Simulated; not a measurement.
Si: geometry relaxation (part 2 of 2)

Continued. System: Si (defect cell, 17 atoms in the cell). Method: DFT PBE, scalar-relativistic, plane waves, PAW, no spin polarisation; cutoff 420 eV, 2×2×2 k-mesh, Fermi–Dirac smearing of 0.05 eV. It belongs to a series of runs on one base structure; here: end point B relaxed.

Geometry of the input (Å; fractional positions):
```
0.0000  5.4300  5.4300
5.4300  0.0000  5.4300
5.4300  5.4300  0.0000
Si 0.0000  0.0000  0.0000
Si 0.1250  0.1250  0.1250
Si -0.0000  0.0000  0.5000
Si 0.1250  0.1250  0.6250
Si -0.0000  0.5000  0.0000
Si 0.1250  0.6250  0.1250
Si -0.0000  0.5000  0.5000
Si 0.1250  0.6250  0.6250
Si 0.5000  -0.0000  0.0000
Si 0.6250  0.1250  0.1250
Si 0.5000  0.0000  0.5000
Si 0.6250  0.1250  0.6250
Si 0.5000  0.5000  0.0000
Si 0.6250  0.6250  0.1250
Si 0.5000  0.5000  0.5000
Si 0.6250  0.6250  0.6250
Si 0.8788  0.3708  0.3770
```

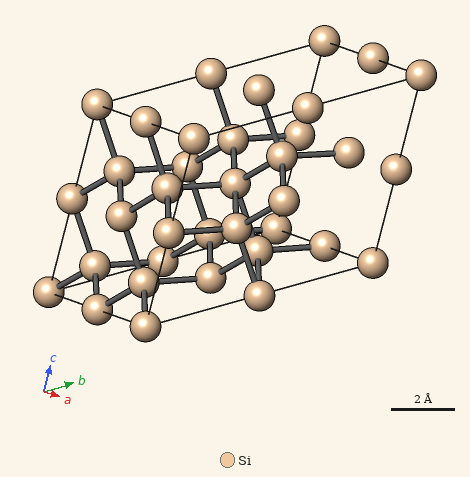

**Figure 1.** The geometry at step 2 of the log (ball-and-stick view of the cell of the calculation, seen slightly off an axis).

## Log, continued
```
relax step   4: F+E_penalty+E_count = -10804.55519587 eV  Δ(F+E_penalty+E_count) = -1.863e-7 eV  max|allowed force component| = 2.198e-2 eV/Å  Δτ_max = 0.0000 Å  (3 SCF iters, accepted)
NSCF: frozen V_eff on 8 k-points
the band table was solved once a step of the walk had ended and its energy, with any forces and stress, was formed, with the checks that follow a solve (2384 applications of the Hamiltonian). They found nothing against the state; the energy, forces and stress were not computed again (output.eigenvalues in the input reference)
SCF converged after 3 iterations
Free energy (F): -10804.555196 eV
Harris-Foulkes:  -10804.555196 eV  (|F-HF|=2.23e-9)
Internal energy: -10804.521194 eV  (E = F + TS)
E sigma→0 (E₀):  -10804.538195 eV
Entropy (-TS):   -0.034002 eV (-2.000 meV/atom)
Fermi energy:    7.307197 eV
--- Per-component energies (eV) ---
  E_band       = 114.341058
  E_kinetic    = 701.240806
  E_local      = -455.589953  (includes V_loc(G=0)·N_el)
  E_nonlocal   = 442.899915
  E_hartree    = 135.272511
  E_xc         = -944.537990
  E_vxc        = -803.001726  (∫ρ·V_xc dr)
  E_paw        = -8717.024633  (= ΣΔE_a)
  E_vpaw       = -41.753019  (= ΣTr[D̂ρ^β])
  E_aug_tail   = 0.000103  (compensation charges beyond the density's cutoff)
  E_ewald      = -1966.781952
  E_smearing   = -0.034002  (= −TS)
  E_closure    = -0.000000  (closes the sum)
  Σ components = -10804.555196   (vs F -10804.555196, Δ=0.00e0)
--- Forces (eV/Å), atoms counted from 1 ---
  atom   1  Si     0.01361468    -0.01327130    -0.01356092
  atom   2  Si     0.01362935    -0.00163509     0.00327700
  atom   3  Si     0.00290908    -0.00153513     0.00327239
  atom   4  Si     0.00082466    -0.01217468     0.00144386
  atom   5  Si    -0.00805490    -0.00603666     0.00704261
  atom   6  Si    -0.00238548    -0.00027967    -0.01512354
  atom   7  Si     0.00006529     0.00277702     0.00036639
  atom   8  Si    -0.00129354     0.00332878    -0.00036359
  atom   9  Si     0.01484012     0.01333233     0.01472157
  atom  10  Si    -0.00082185     0.00218199    -0.00014293
  atom  11  Si    -0.01364548    -0.01371808     0.01394412
  atom  12  Si     0.00350187    -0.00247660     0.01526050
  atom  13  Si    -0.01491404     0.01382129    -0.01527543
  atom  14  Si     0.00031365     0.02198185    -0.00079164
  atom  15  Si     0.01028966    -0.00960866    -0.01122140
  atom  16  Si    -0.01723862    -0.00112544    -0.00262335
  atom  17  Si    -0.00163879     0.00444920    -0.00022739
  max |Σ_I F_I| component: 1.11e-5 eV/Å
--- Band table (eV; the first three rows and the last of 8) ---
  k-point 0: bands = ["-5.8927", "-3.3488", "-3.2032", "-3.2021", "-3.2013", "-2.3838", "-1.3240", "-1.3240", "-1.3238", "-1.1385", "-1.1385", "-0.7746", "-0.2889", "-0.2885", "-0.2881", "3.0291", "3.0300", "3.0306", "3.9221", "3.9223", "3.9226", "4.0465", "5.2134", "5.2134", "5.2916", "5.2925", "5.2935", "5.5866", "5.5870", "5.5873", "6.5166", "6.5177", "6.5183", "7.0982", "7.1015", "7.1053", "7.4230", "7.4232", "7.7447", "7.7449", "7.7452", "8.1246", "8.5447", "8.5460", "8.5471", "9.4866", "9.4884", "9.4908", "9.8659", "9.8659", "10.0019"]
  k-point 1: bands = ["-5.4907", "-4.5297", "-3.1471", "-3.0014", "-2.9988", "-2.5316", "-2.4831", "-2.4817", "-0.8498", "-0.0915", "0.2691", "0.2711", "0.3363", "0.3388", "1.4846", "2.5235", "2.5242", "2.5737", "2.7767", "3.1249", "3.1253", "3.2356", "3.9292", "3.9309", "4.4452", "4.4454", "4.5627", "4.5826", "5.7506", "5.7601", "5.7640", "5.9061", "5.9084", "6.9893", "7.8702", "7.8765", "8.2337", "8.2356", "8.6224", "8.6798", "9.0877", "9.0891", "9.6620", "10.2383", "10.2389", "10.3833", "10.7286", "10.7308", "11.1565", "11.1596", "11.4562"]
  k-point 2: bands = ["-5.4903", "-4.5308", "-3.1477", "-3.0001", "-2.9985", "-2.5319", "-2.4830", "-2.4822", "-0.8489", "-0.0894", "0.2696", "0.2711", "0.3365", "0.3384", "1.4816", "2.5217", "2.5220", "2.5724", "2.7779", "3.1253", "3.1256", "3.2362", "3.9306", "3.9318", "4.4449", "4.4452", "4.5649", "4.5797", "5.7526", "5.7604", "5.7632", "5.9064", "5.9077", "6.9915", "7.8735", "7.8784", "8.2312", "8.2324", "8.6247", "8.6802", "9.0921", "9.0931", "9.6616", "10.2379", "10.2381", "10.3813", "10.7242", "10.7252", "11.1554", "11.1577", "11.4572"]
  k-point 7: bands = ["-5.4904", "-4.5304", "-3.1475", "-3.0008", "-2.9984", "-2.5318", "-2.4831", "-2.4820", "-0.8492", "-0.0903", "0.2693", "0.2713", "0.3362", "0.3389", "1.4827", "2.5223", "2.5228", "2.5729", "2.7774", "3.1250", "3.1255", "3.2360", "3.9299", "3.9316", "4.4450", "4.4453", "4.5641", "4.5808", "5.7506", "5.7603", "5.7647", "5.9062", "5.9080", "6.9907", "7.8716", "7.8784", "8.2321", "8.2337", "8.6238", "8.6801", "9.0904", "9.0918", "9.6618", "10.2381", "10.2383", "10.3820", "10.7257", "10.7274", "11.1554", "11.1588", "11.4567"]
--- Relaxed structure (4 steps of the walk, 4 accepted, 0 SCFs on fresh bases) ---
  F+E_penalty+E_count = -10804.55519587 eV   max|allowed force component| = 2.198e-2 eV/Å
  atoms:
    - { symbol: Si, position: [-0.001433870090035446, 0.0004109540488492335, 0.0005470800065925181] }
    - { symbol: Si, position: [0.12813092067566567, 0.1215472173861499, 0.12217197574502565] }
    - { symbol: Si, position: [0.002569300516416025, -0.007382506993760689, 0.5024945153736322] }
    - { symbol: Si, position: [0.1282005738833336, 0.12166208245226752, 0.6282168284893657] }
    - { symbol: Si, position: [0.002220645989229303, 0.5018990256145536, -0.006142910791467476] }
    - { symbol: Si, position: [0.1281000490933932, 0.6280926642590852, 0.12208684108368417] }
    - { symbol: Si, position: [0.002446656727200902, 0.502079760944056, 0.5023794063630515] }
    - { symbol: Si, position: [0.1257754602075909, 0.6242009079418989, 0.6253740575081066] }
    - { symbol: Si, position: [0.5004633241556535, 0.00034482225298476665, 0.00044546650899041085] }
    - { symbol: Si, position: [0.6248810612312101, 0.12510607468735585, 0.12495234807408212] }
    - { symbol: Si, position: [0.5005334248034512, 0.00038405334074170794, 0.49863808115282277] }
    - { symbol: Si, position: [0.6222817883971723, 0.12147249697820173, 0.6281214451743955] }
    - { symbol: Si, position: [0.5004255955423367, 0.49879122654368685, 0.0004119027807155118] }
    - { symbol: Si, position: [0.6220154683072951, 0.6280641123472253, 0.12183071018491298] }
    - { symbol: Si, position: [0.4942780649775705, 0.5017858804010937, 0.5020333165554449] }
    - { symbol: Si, position: [0.6221880512341885, 0.6280759432859097, 0.6280990822552657] }
    - { symbol: Si, position: [0.8757182543483286, 0.374262254509701, 0.37534436353538025] }
```

## Trajectory as extended XYZ (Å, eV, eV/Å), 4 frames, from step=1 to step=4
```
17
Lattice="0.0000 5.4300 5.4300 5.4300 0.0000 5.4300 5.4300 5.4300 0.0000" Properties=species:S:1:pos:R:3:forces:R:3 step=1 energy=-10804.42800
Si    0.0000    0.0000    0.0000    0.0735  -0.0635  -0.0809
Si    1.3575    1.3575    1.3575   -0.5279  -0.0155   0.0204
Si    2.7150    2.7150    0.0000   -0.6046   0.5796  -0.6167
Si    4.0725    4.0725    1.3575    0.0069   0.5626   0.0085
Si    2.7150    0.0000    2.7150   -0.4261  -0.4748   0.4424
Si    4.0725    1.3575    4.0725   -0.0140  -0.0065   0.5048
Si    5.4300    2.7150    2.7150    0.5538   0.5012   0.5423
Si    6.7875    4.0725    4.0725   -0.0187   0.0495  -0.0029
Si    0.0000    2.7150    2.7150    0.0549   0.0775   0.0599
Si    1.3575    4.0725    4.0725    0.0006  -0.0015   0.0001
Si    2.7150    5.4300    2.7150   -0.0798  -0.0572   0.0723
Si    4.0725    6.7875    4.0725    0.0246  -0.0213  -0.5114
Si    2.7150    2.7150    5.4300   -0.0583   0.0685  -0.0532
Si    4.0725    4.0725    6.7875    0.0037  -0.4600  -0.0062
Si    5.4300    5.4300    5.4300    0.4075  -0.4286  -0.3918
Si    6.7875    6.7875    6.7875    0.4892  -0.0123  -0.0182
Si    4.0606    6.8190    6.7853    0.1146  -0.2977   0.0309
17
Lattice="0.0000 5.4300 5.4300 5.4300 0.0000 5.4300 5.4300 5.4300 0.0000" Properties=species:S:1:pos:R:3:forces:R:3 step=2 energy=-10804.54115
Si    0.0078   -0.0072   -0.0082   -0.0310   0.0270   0.0339
Si    1.3332    1.3569    1.3581   -0.1502  -0.0012  -0.0013
Si    2.6968    2.7319   -0.0189   -0.2166   0.2150  -0.2170
Si    4.0728    4.0970    1.3578    0.0005   0.1625  -0.0003
Si    2.7020   -0.0155    2.7289   -0.1477  -0.1478   0.1482
Si    4.0721    1.3572    4.0966    0.0021  -0.0018   0.1421
Si    5.4475    2.7297    2.7319    0.1869   0.1849   0.1868
Si    6.7848    4.0796    4.0721    0.0008  -0.0022  -0.0004
Si    0.0060    2.7226    2.7213   -0.0256  -0.0348  -0.0277
Si    1.3580    4.0711    4.0726   -0.0007   0.0019  -0.0002
Si    2.7070    5.4234    2.7225    0.0342   0.0252  -0.0313
Si    4.0732    6.7868    4.0483   -0.0011  -0.0006  -0.1448
Si    2.7090    2.7218    5.4243    0.0280  -0.0322   0.0259
Si    4.0726    4.0493    6.7873    0.0005  -0.1282   0.0009
Si    5.4429    5.4160    5.4180    0.1304  -0.1300  -0.1303
Si    6.8114    6.7870    6.7870    0.1372  -0.0012   0.0019
Si    4.0634    6.8114    6.7857    0.0524  -0.1367   0.0136
17
Lattice="0.0000 5.4300 5.4300 5.4300 0.0000 5.4300 5.4300 5.4300 0.0000" Properties=species:S:1:pos:R:3:forces:R:3 step=3 energy=-10804.55520
Si    0.0052   -0.0048   -0.0056    0.0137  -0.0133  -0.0136
Si    1.3234    1.3591    1.3558    0.0137  -0.0016   0.0033
Si    2.6885    2.7425   -0.0261    0.0031  -0.0017   0.0035
Si    4.0718    4.1073    1.3568    0.0008  -0.0123   0.0014
Si    2.6920   -0.0213    2.7374   -0.0080  -0.0060   0.0070
Si    4.0735    1.3585    4.1061   -0.0024  -0.0003  -0.0152
Si    5.4542    2.7412    2.7396   -0.0001   0.0026   0.0002
Si    6.7852    4.0787    4.0724   -0.0013   0.0034  -0.0004
Si    0.0043    2.7199    2.7194    0.0149   0.0134   0.0148
Si    1.3578    4.0716    4.0724   -0.0008   0.0022  -0.0001
Si    2.7097    5.4255    2.7200   -0.0137  -0.0138   0.0140
Si    4.0703    6.7897    4.0386    0.0035  -0.0025   0.0154
Si    2.7107    2.7195    5.4257   -0.0149   0.0139  -0.0153
Si    4.0719    4.0391    6.7879    0.0003   0.0221  -0.0008
Si    5.4507    5.4100    5.4086    0.0102  -0.0096  -0.0112
Si    6.8210    6.7891    6.7889   -0.0173  -0.0011  -0.0026
Si    4.0704    6.7933    6.7874   -0.0017   0.0046  -0.0002
17
Lattice="0.0000 5.4300 5.4300 5.4300 0.0000 5.4300 5.4300 5.4300 0.0000" Properties=species:S:1:pos:R:3:forces:R:3 step=4 energy=-10804.55520
Si    0.0052   -0.0048   -0.0056    0.0136  -0.0133  -0.0136
Si    1.3234    1.3591    1.3558    0.0136  -0.0016   0.0033
Si    2.6885    2.7425   -0.0261    0.0029  -0.0015   0.0033
Si    4.0718    4.1073    1.3568    0.0008  -0.0122   0.0014
Si    2.6920   -0.0213    2.7374   -0.0081  -0.0060   0.0070
Si    4.0735    1.3585    4.1061   -0.0024  -0.0003  -0.0151
Si    5.4542    2.7412    2.7396    0.0001   0.0028   0.0004
Si    6.7852    4.0787    4.0724   -0.0013   0.0033  -0.0004
Si    0.0043    2.7199    2.7194    0.0148   0.0133   0.0147
Si    1.3578    4.0716    4.0724   -0.0008   0.0022  -0.0001
Si    2.7097    5.4255    2.7200   -0.0136  -0.0137   0.0139
Si    4.0703    6.7897    4.0386    0.0035  -0.0025   0.0153
Si    2.7107    2.7195    5.4257   -0.0149   0.0138  -0.0153
Si    4.0719    4.0391    6.7879    0.0003   0.0220  -0.0008
Si    5.4507    5.4100    5.4086    0.0103  -0.0096  -0.0112
Si    6.8210    6.7891    6.7889   -0.0172  -0.0011  -0.0026
Si    4.0704    6.7933    6.7874   -0.0016   0.0044  -0.0002
```

## Summary

```json
{"quantity": "outcome", "value": "converged"}
{"quantity": "electrons treated", "value": "68"}
{"quantity": "free energy", "value": "−10804.5552 eV"}
{"quantity": "Fermi energy", "value": "7.307 eV"}
{"quantity": "final volume", "value": "320.21 Å³"}
{"quantity": "largest force (length of the vector) at the end", "value": "0.025 eV/Å"}
{"quantity": "hardware", "value": "1 thread of Arm Neoverse V1, 24 GiB of memory available, shared host"}
{"quantity": "wall time", "value": "28 s"}
{"quantity": "peak memory", "value": "0.51 GiB"}
```

## Notes

The k-point mesh may be coarse for a cell of this size, so the results may not be converged.
